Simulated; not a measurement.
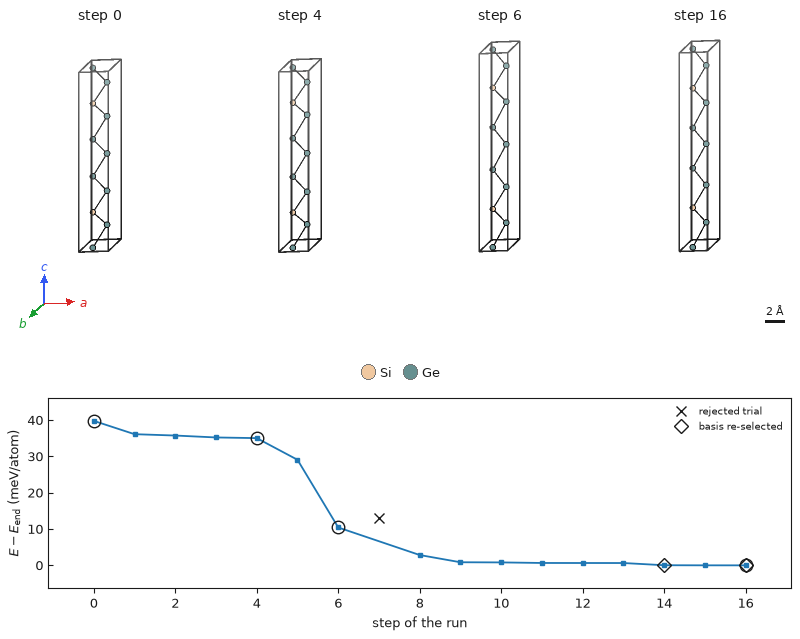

Frames of a relaxation of crystalline SiGe4 (a generated structure, set up in P-6m2), marked on the history of the run. A ball-and-stick model of the cell of the calculation, seen from a free direction.

These are results of DFT PBE, scalar-relativistic, plane waves, PAW, not measurements.

Input file:
```yaml
crystal:
  lattice:
    - [3.1688936448, 0.0, 0.0]
    - [-1.5844468224, 2.7443423983, 0.0]
    - [0.0, 0.0, 21.4421717413]
  atoms:
    - { symbol: Si, position: [0.3333333333, 0.6666666667, 0.8025103175] }
    - { symbol: Si, position: [0.3333333333, 0.6666666667, 0.1974896825] }
    - { symbol: Ge, position: [0.3333333333, 0.6666666667, 0.6028162149] }
    - { symbol: Ge, position: [0.3333333333, 0.6666666667, 0.0] }
    - { symbol: Ge, position: [0.3333333333, 0.6666666667, 0.3971837851] }
    - { symbol: Ge, position: [0.6666666667, 0.3333333333, 0.7077043918] }
    - { symbol: Ge, position: [0.6666666667, 0.3333333333, 0.8963898209] }
    - { symbol: Ge, position: [0.6666666667, 0.3333333333, 0.1036101791] }
    - { symbol: Ge, position: [0.6666666667, 0.3333333333, 0.2922956082] }
    - { symbol: Ge, position: [0.6666666667, 0.3333333333, 0.5] }
basis:
  ecutwfc: 420
kpoints:
  mp_grid: { grid: [12, 12, 2] }
hamiltonian:
  xc: pbe
scf:
  occupations: { method: gaussian, width: 0.1 }
output:
  forces: true
  stress: true
  eigenvalues: true
  write_density: true
  write_potential: true
  elf: true
  volumetric_format: npy
relax:
  adjacent_minimum: "off"
  f_tol: 0.01
  max_steps: 80
  cell: { stress_tol: 0.05 }
```

Launched with:
```bash
dft run input.yaml --threads 1 --pin off --max-ram 2560MiB --backend cpu --events-out ev --progress --plain --runs-dir out
```

**Describe the path.**

The largest moves relative to the cell, 0.043 Å, are those of Ge3 and Ge5. Ge3 goes along −c. Largest moves by element: Ge 0.043 Å, Si 0.039 Å. The drawn cell changes as follows: a = b 3.169 → 2.997 Å (−5.4 %), c 21.442 → 23.694 Å (+10.5 %); the volume changes by −1.2 %. Among the contacts that change: Ge10–Ge10 3.169 → 2.997 Å, Ge3–Ge6 2.899 → 3.053 Å, Ge4–Ge7 2.878 → 3.030 Å, Si1–Ge7 2.720 → 2.824 Å. Among the angles between lasting bonds that change: Ge8–Si2–Ge9 95.7° → 104.3°, Ge3–Ge10–Ge5 100.6° → 108.3°, Ge8–Si2–Ge8 71.3° → 64.1°. The space group stays P-6m2 (No. 187). The energy falls by 39.8 meV per atom in 13 accepted moves (16 points after the start). The largest force component goes from 0.24 to 0.0036 eV/Å. The pressure goes from 0.36 to 0.01 GPa. The line search rejected the trial step at point 7 of the run, counted from 0. The SCF was repeated twice at an unchanged geometry on a basis and grid sized afresh for the cell, which shifted the energy by 0.6 meV per atom at most. Energy changes below include the shifts from bases selected anew. From step 0 to 4: Ge atoms move most (0.13 Å), volume +1.2 %, energy −4.8 meV per atom. From step 4 to 6: Ge atoms move most (0.04 Å), volume −1.5 %, energy −24.6 meV per atom. From step 6 to 16: Ge atoms move most (0.20 Å), volume −0.8 %, energy −10.4 meV per atom.

| step | E − E(0), meV/atom | largest force component, eV/Å | pressure, GPa | volume, Å³/atom | note |
| --- | --- | --- | --- | --- | --- |
| 0 | 0.00 | 0.2416 | 0.36 | 18.647 |  |
| 1 | -3.67 | 0.0797 | -0.66 | 19.028 |  |
| 2 | -4.04 | 0.0732 | 0.70 | 18.692 |  |
| 3 | -4.57 | 0.0061 | 0.02 | 18.849 |  |
| 4 | -4.75 | 0.0145 | -0.10 | 18.862 |  |
| 5 | -10.72 | 0.1465 | -0.11 | 18.805 |  |
| 6 | -29.37 | 0.3857 | -0.13 | 18.576 |  |
| 7 | -26.64 | 0.2657 | 0.66 | 18.227 | rejected |
| 8 | -36.96 | 0.0681 | -0.43 | 18.536 |  |
| 9 | -38.95 | 0.0378 | 0.07 | 18.380 |  |
| 10 | -38.99 | 0.0333 | 0.04 | 18.388 |  |
| 11 | -39.15 | 0.0109 | 0.00 | 18.404 |  |
| 12 | -39.16 | 0.0057 | -0.02 | 18.407 |  |
| 13 | -39.16 | 0.0018 | 0.00 | 18.401 |  |
| 14 | -39.77 | 0.0018 | 0.10 | 18.401 | same geometry, new basis |
| 15 | -39.80 | 0.0036 | 0.01 | 18.425 |  |
| 16 | -39.80 | 0.0036 | 0.01 | 18.425 | same geometry, new basis |

Timing: the PBE cell relaxation behind this (10 atoms in its input) took 13 min of wall time on one thread of Intel Xeon at 2.7 GHz, with a peak memory of 0.69 GiB. The host was shared, so the time is rough. The program was a development build.
